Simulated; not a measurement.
**TlBr: a response run at many settings**

This session takes TlBr and sets out to vary one setting at a time.

Method: DFT LDA, scalar-relativistic, plane waves, PAW.

**1. Starting point**

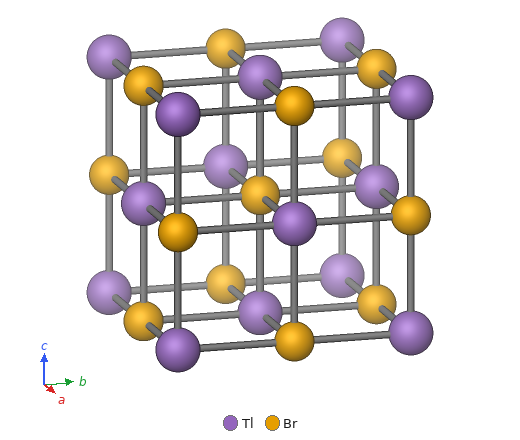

Start, viewed slightly off an axis; thallium purple, bromine amber. Atoms on the faces are drawn again on the opposite ones. The cell drawn here is the conventional one.

As a file:

```cif
data_structure
_symmetry_space_group_name_H-M 'Fm-3m'
_symmetry_Int_Tables_number 225
_cell_length_a 6.4268
_cell_length_b 6.4268
_cell_length_c 6.4268
_cell_angle_alpha 90.000
_cell_angle_beta 90.000
_cell_angle_gamma 90.000
_cell_volume 265.45
loop_
_atom_site_label
_atom_site_type_symbol
_atom_site_symmetry_multiplicity
_atom_site_Wyckoff_symbol
_atom_site_fract_x
_atom_site_fract_y
_atom_site_fract_z
_atom_site_occupancy
Tl1 Tl 4 a 0.00000 0.00000 0.00000 1
Br1 Br 4 b 0.50000 0.00000 0.00000 1
```

This is a trial structure built by rule; it need not be a known or stable form of this composition.

This is a trial structure, the rocksalt prototype, and another one may lie lower.

**2. The reference run: elastic constants**

File input.yaml:

```yaml
crystal:
  lattice:
    - [0.0, 3.2134, 3.2134]
    - [3.2134, 0.0, 3.2134]
    - [3.2134, 3.2134, 0.0]
  atoms:
    - { symbol: Tl, position: [0.0, 0.0, 0.0] }
    - { symbol: Br, position: [0.5, 0.5, 0.5] }
basis:
  ecutwfc: 420
kpoints:
  mp_grid: { grid: [8, 8, 8] }
hamiltonian:
  xc: lda
scf:
  occupations: { method: fixed }
output:
  forces: true
  stress: true
  eigenvalues: true
elastic:
  mode: relaxed_ion
  stencil: two_point
```

On the command line:

```sh
> dft run input.yaml --threads 1 --pin off --max-ram 1228MiB --backend cpu --events-out ev --progress --plain --runs-dir out
```

The program printed, shortened:

```text
Warning: RAYON_NUM_THREADS=1 ignored (pool sized by the plan → 1); use --threads N
[...]
Pseudopotentials: kind: paw
Pseudopotential: Tl, paw, valence charge 13, recommended cutoff 420 eV (normal), Tl.paw
Pseudopotential: Br, paw, valence charge 7, recommended cutoff 420 eV (normal), Br.paw
Functional definition: SPW92
[...]
Crystal: 2 atoms, lattice volume = 66.363 Å³
Basis set: ecut = 420 eV, 1291 PW (Γ)
Bands: 14, of which v1, the nominal top of the filled ones, is band 10 counted from 1 (9 counted from 0)
Symmetry: 48 space group operations
Space group: Fm-3m (ITA 225), of the structure as read, at distance tolerance 4.0e-5 Å
k-points: 29 of 512
[...]
SCF iter   1: F=—  HF=-13841.895998 eV  |F-HF|=—  |Δ(HF+E_count)|=         —  Δρ=4.44e-3  dr2=1.42e-2  ethr=1.77e-3  ⟨swp⟩=5.1  Hψ=1919  notcnv=0  defer=40
[...]
SCF iter   5: F=-13841.889145 eV  HF=-13841.889145 eV  |F-HF|=5.46e-12  |Δ(HF+E_count)|=  3.64e-12  Δρ=6.80e-9  dr2=3.26e-14  ethr=1.00e-12  ⟨swp⟩=4.8  Hψ=4680  notcnv=0
[...]
SCF converged after 9 iterations
Free energy (F): -13841.889157 eV
[...]
E sigma→0 (E₀):  -13841.889157 eV
Fermi energy:    4.861469 eV
[...]
--- Forces (eV/Å), atoms counted from 1 ---
  atom   1  Tl    -0.00000000     0.00000000     0.00000000
  atom   2  Br     0.00000000    -0.00000000     0.00000000
[...]
--- Stress (GPa, compression-positive) ---
       -0.072019       0.000000       0.000000
        0.000000      -0.072019       0.000000
[...]
         7.967     62.026      7.967      0.000      0.000     -0.000
         7.967      7.967     62.026     -0.000      0.000      0.000
         0.000     -0.000     -0.000      2.806      0.000     -0.000
        -0.000     -0.000      0.000     -0.000      2.806      0.000
        -0.000     -0.000      0.000     -0.000     -0.000      2.806
  reference stress σ⁰ (GPa):      0.072      0.072      0.072      0.000      0.000     -0.000
  C* (energy form; C + prestress term) asymmetry max|C*_kj − C*_jk| = 3.553e-15 GPa — a small one proves nothing (zero by symmetry where the batch's group is 432, −43m or m−3m); a large one is finite-difference/SCF noise where every solve meets its electron count
  moduli (Voigt/Reuss/Hill, GPa): K = 25.99/25.99/25.99   G = 12.50/4.37/8.43   E = 22.83   ν = 0.354
  mechanically stable: yes (min eigenvalue of sym C = 2.81 GPa)
  strain η (Voigt 11):  stress-route row diagonal C_11 = 62.03 GPa, energy-path curvature d²(F+E_count+ΔE)/dδ²/Ω₀ = 62.03 GPa
         δ    σ_11 (GPa)             F (eV)   n_scf  n_hpsi   n_pw
    -2.000e-3      -0.0539      -13841.8891554       7   15973   1311   relax 0 steps, max|allowed force component| 1.97e-31 eV/Å
     2.000e-3       0.1942      -13841.8890383       5   13028   1317   relax 0 steps, max|allowed force component| 2.56e-30 eV/Å
  strain η (Voigt 23):  stress-route row diagonal C_44 = 2.81 GPa, energy-path curvature d²(F+E_count+ΔE)/dδ²/Ω₀ = 2.77 GPa
         δ    σ_23 (GPa)             F (eV)   n_scf  n_hpsi   n_pw
    -2.000e-3      -0.0056      -13841.8891454       6   23765   1314   relax 0 steps, max|allowed force component| 2.76e-30 eV/Å
     2.000e-3       0.0056      -13841.8891454       5   19899   1314   relax 0 steps, max|allowed force component| 2.29e-29 eV/Å
```

Run time: 25 s. Hardware: 1 thread of an Arm CPU, shared host; peak memory 0.37 GiB.

Derived from the tensor and the density, 7.113 g/cm³, with v_l = √((B+4G/3)/ρ), v_t = √(G/ρ), v_m = [(2/v_t³+1/v_l³)/3]^(−1/3) and Θ = (ħ/k_B)·v_m·(6π²n/V)^(1/3):

| quantity | value |
| --- | --- |
| bulk modulus B | 26.0 GPa |
| shear modulus G | 8.4 GPa |
| B/G | 3.08 |
| universal anisotropy index | 9.28 |
| sound speeds v_l, v_t | 2288, 1089 m/s |
| Debye temperature Θ | 113 K |

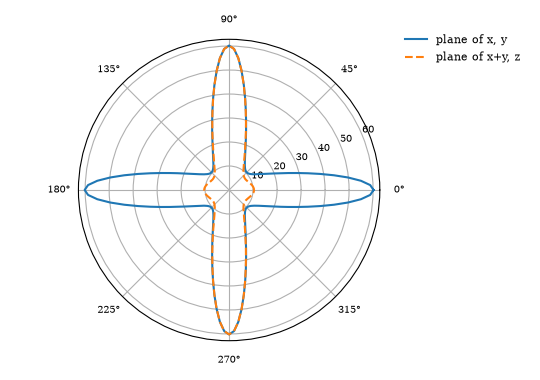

Young's modulus (GPa, as the radius) by direction in planes through the Cartesian axes; the angle runs from the first direction named to the second, and planes that repeat another are left out.

**3. The same with cutoff 200 eV**

input.yaml, as its differences from that of step 2:

```diff
@@ -9,3 +9,3 @@
 basis:
-  ecutwfc: 420
+  ecutwfc: 200
 kpoints:
```

On the command line:

```sh
> dft run input.yaml --threads 1 --pin off --max-ram 1228MiB --backend cpu --events-out ev --progress --plain --runs-dir out
```

The program printed, shortened:

```text
Warning: basis.ecutwfc = 200 eV is below the records' recommended 420 eV, and the density's cutoff is lower with it unless basis.ecutrho_ratio is high enough to keep the records' density cutoff: compare with a run at a higher cutoff
Warning: RAYON_NUM_THREADS=1 ignored (pool sized by the plan → 1); use --threads N
[...]
Pseudopotentials: kind: paw
Pseudopotential: Tl, paw, valence charge 13, recommended cutoff 420 eV (normal), Tl.paw
Pseudopotential: Br, paw, valence charge 7, recommended cutoff 420 eV (normal), Br.paw
Functional definition: SPW92
[...]
Crystal: 2 atoms, lattice volume = 66.363 Å³
Basis set: ecut = 200 eV, 411 PW (Γ)
Bands: 14, of which v1, the nominal top of the filled ones, is band 10 counted from 1 (9 counted from 0)
Symmetry: 48 space group operations
Space group: Fm-3m (ITA 225), of the structure as read, at distance tolerance 4.0e-5 Å
k-points: 29 of 512
[...]
  moduli (Voigt/Reuss/Hill, GPa): K = 28.35/28.35/28.35   G = 20.56/9.23/14.89   E = 38.02   ν = 0.276
  mechanically stable: yes (min eigenvalue of sym C = 6.07 GPa)
  strain η (Voigt 11):  stress-route row diagonal C_11 = 84.75 GPa, energy-path curvature d²(F+E_count+ΔE)/dδ²/Ω₀ = -16.71 GPa
         δ    σ_11 (GPa)             F (eV)   n_scf  n_hpsi   n_pw
    -2.000e-3      -0.3043      -13836.2915419       7   14812    444   relax 0 steps, max|allowed force component| 2.47e-31 eV/Å
     2.000e-3       0.0347      -13836.2859393       7   15010    444   relax 0 steps, max|allowed force component| 7.89e-31 eV/Å
  strain η (Voigt 23):  stress-route row diagonal C_44 = 6.07 GPa, energy-path curvature d²(F+E_count+ΔE)/dδ²/Ω₀ = -31.09 GPa
         δ    σ_23 (GPa)             F (eV)   n_scf  n_hpsi   n_pw
    -2.000e-3      -0.0123      -13836.2830522       7   24153    444   relax 0 steps, max|allowed force component| 4.73e-30 eV/Å
     2.000e-3       0.0120      -13836.2830525       7   23273    444   relax 0 steps, max|allowed force component| 2.21e-29 eV/Å
```

It took 10 s on 1 thread of an Arm CPU, shared host; peak memory 0.31 GiB.

**4. The same with cutoff 150 eV**

input.yaml, as its differences from that of step 3:

```diff
@@ -9,3 +9,3 @@
 basis:
-  ecutwfc: 200
+  ecutwfc: 150
 kpoints:
@@ -16,2 +16,3 @@
   occupations: { method: fixed }
+  max_iter: 50
 output:
```

On the command line:

```sh
> dft run input.yaml --threads 1 --pin off --max-ram 1228MiB --backend cpu --events-out ev --progress --plain --runs-dir out
```

The program printed, shortened:

```text
Warning: basis.ecutwfc = 150 eV is below the records' recommended 420 eV, and the density's cutoff is lower with it unless basis.ecutrho_ratio is high enough to keep the records' density cutoff: compare with a run at a higher cutoff
Warning: RAYON_NUM_THREADS=1 ignored (pool sized by the plan → 1); use --threads N
[...]
Pseudopotentials: kind: paw
Pseudopotential: Tl, paw, valence charge 13, recommended cutoff 420 eV (normal), Tl.paw
Pseudopotential: Br, paw, valence charge 7, recommended cutoff 420 eV (normal), Br.paw
Functional definition: SPW92
[...]
Crystal: 2 atoms, lattice volume = 66.363 Å³
Basis set: ecut = 150 eV, 283 PW (Γ)
Bands: 14, of which v1, the nominal top of the filled ones, is band 10 counted from 1 (9 counted from 0)
Symmetry: 48 space group operations
Space group: Fm-3m (ITA 225), of the structure as read, at distance tolerance 4.0e-5 Å
k-points: 29 of 512
[...]
  moduli (Voigt/Reuss/Hill, GPa): K = 18.68/18.68/18.68   G = 8.24/-15.20/-3.48   E = -11.14   ν = 0.599
  mechanically stable: NO (min eigenvalue of sym C = -7.67 GPa)
  strain η (Voigt 11):  stress-route row diagonal C_11 = 61.46 GPa, energy-path curvature d²(F+E_count+ΔE)/dδ²/Ω₀ = 198.95 GPa
         δ    σ_11 (GPa)             F (eV)   n_scf  n_hpsi   n_pw
    -2.000e-3       0.3487      -13814.8136377       7   14861    290   relax 0 steps, max|allowed force component| 1.23e-31 eV/Å
     2.000e-3       0.5945      -13814.8181584       7   14748    290   relax 0 steps, max|allowed force component| 9.86e-31 eV/Å
  strain η (Voigt 23):  stress-route row diagonal C_44 = -7.67 GPa, energy-path curvature d²(F+E_count+ΔE)/dδ²/Ω₀ = 169.65 GPa
         δ    σ_23 (GPa)             F (eV)   n_scf  n_hpsi   n_pw
    -2.000e-3      -0.0061      -13814.8089895       7   23734    290   relax 0 steps, max|allowed force component| 2.76e-30 eV/Å
     2.000e-3      -0.0368      -13814.8090250       7   23221    290   relax 0 steps, max|allowed force component| 1.89e-29 eV/Å
```

It took 7.7 s on 1 thread of an Arm CPU, shared host; peak memory 0.28 GiB.

**5. Trial: cutoff 250 eV**

input.yaml, as its differences from that of step 4:

```diff
@@ -9,3 +9,3 @@
 basis:
-  ecutwfc: 150
+  ecutwfc: 250
 kpoints:
@@ -16,3 +16,2 @@
   occupations: { method: fixed }
-  max_iter: 50
 output:
```

On the command line:

```sh
> dft run input.yaml --threads 1 --pin off --max-ram 1228MiB --backend cpu --events-out ev --progress --plain --runs-dir out
```

The program printed, shortened:

```text
Warning: basis.ecutwfc = 250 eV is below the records' recommended 420 eV, and the density's cutoff is lower with it unless basis.ecutrho_ratio is high enough to keep the records' density cutoff: compare with a run at a higher cutoff
Warning: RAYON_NUM_THREADS=1 ignored (pool sized by the plan → 1); use --threads N
[...]
Pseudopotentials: kind: paw
Pseudopotential: Tl, paw, valence charge 13, recommended cutoff 420 eV (normal), Tl.paw
Pseudopotential: Br, paw, valence charge 7, recommended cutoff 420 eV (normal), Br.paw
Functional definition: SPW92
[...]
Crystal: 2 atoms, lattice volume = 66.363 Å³
Basis set: ecut = 250 eV, 609 PW (Γ)
Bands: 14, of which v1, the nominal top of the filled ones, is band 10 counted from 1 (9 counted from 0)
Symmetry: 48 space group operations
Space group: Fm-3m (ITA 225), of the structure as read, at distance tolerance 4.0e-5 Å
k-points: 29 of 512
[...]
  moduli (Voigt/Reuss/Hill, GPa): K = 24.41/24.41/24.41   G = 11.99/3.27/7.63   E = 20.73   ν = 0.358
  mechanically stable: yes (min eigenvalue of sym C = 2.06 GPa)
  strain η (Voigt 11):  stress-route row diagonal C_11 = 60.24 GPa, energy-path curvature d²(F+E_count+ΔE)/dδ²/Ω₀ = 32.74 GPa
         δ    σ_11 (GPa)             F (eV)   n_scf  n_hpsi   n_pw
    -2.000e-3       0.0062      -13841.0140904       7   15338    609   relax 0 steps, max|allowed force component| 2.47e-31 eV/Å
     2.000e-3       0.2472      -13841.0150202       6   15229    609   relax 0 steps, max|allowed force component| 3.35e-30 eV/Å
  strain η (Voigt 23):  stress-route row diagonal C_44 = 2.06 GPa, energy-path curvature d²(F+E_count+ΔE)/dδ²/Ω₀ = -20.01 GPa
         δ    σ_23 (GPa)             F (eV)   n_scf  n_hpsi   n_pw
    -2.000e-3      -0.0043      -13841.0130565       7   24170    609   relax 0 steps, max|allowed force component| 5.13e-30 eV/Å
     2.000e-3       0.0040      -13841.0130568       6   23269    609   relax 0 steps, max|allowed force component| 2.21e-29 eV/Å
```

Wall time 12 s (1 thread of an Arm CPU, shared host); peak memory 0.32 GiB.

(Part 1 of 2 ends here.)
